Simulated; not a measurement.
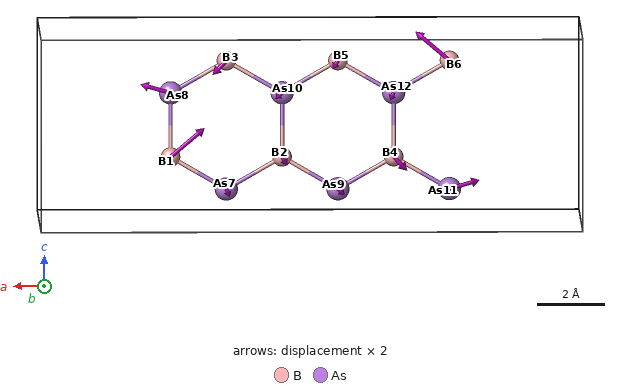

A relaxation of a wire of composition BAs. The starting structure is drawn; purple arrows show the displacements (the part carried along by the change of the cell is left out), 2 times their true length.

Style: ball-and-stick. Shown: the cell of the calculation, with the vacuum cut short, from a free direction.

Case: armchair ribbon, 6 formula units a period.

Level of theory: DFT PBEsol, scalar-relativistic, plane waves, PAW. Settings: plane-wave cutoff 420 eV; k-point mesh 1 × 1 × 6; occupations gaussian; smearing width 0.05 eV; no spin polarisation; cell relaxed at fixed a, b, alpha, beta, gamma; force threshold 0.02 eV/Å; at most 45 steps.

Describe the change and its energy.

The largest moves relative to the centre of the atoms, 0.68 Å, are those of B1 and B6. By element the largest moves are B 0.68 Å, As 0.48 Å. Along the periodic axis the drawn cell goes c 5.823 → 5.622 Å (−3.4 %). Some distances before and after: B1–As8 1.941 → 1.844 Å, B3–As8 1.941 → 2.020 Å, B3–As7 1.941 → 1.987 Å, B3–As10 1.941 → 1.963 Å. Among the angles between lasting bonds that change: As7–B1–As8 120.0° → 172.8°, B1–As8–B3 120.0° → 75.0°, B1–As7–B2 120.0° → 100.6°. Over 8 accepted moves (10 points after the start) the energy falls by 2.616 eV per cell of the calculation. Largest force component: 2.2 eV/Å at the start, 0.0089 eV/Å at the end. The line search rejected the trial step at point 6 of the run, counted from 0. The SCF was repeated once at an unchanged geometry on a basis and grid sized afresh for the cell, which shifted the energy by 2.6 meV per cell of the calculation at most.

Run time: the PBEsol cell relaxation behind this (12 atoms in its input) took 1.9 min (wall time) on 4 threads of Intel Xeon Platinum 8488C (Sapphire Rapids), with a peak memory of 1.4 GiB. The command was `dft run input.yaml --threads 4 --pin off --max-ram 11264MiB --backend cpu --events-out ev --progress --plain --runs-dir out`. The host was shared, and the program was a development build.
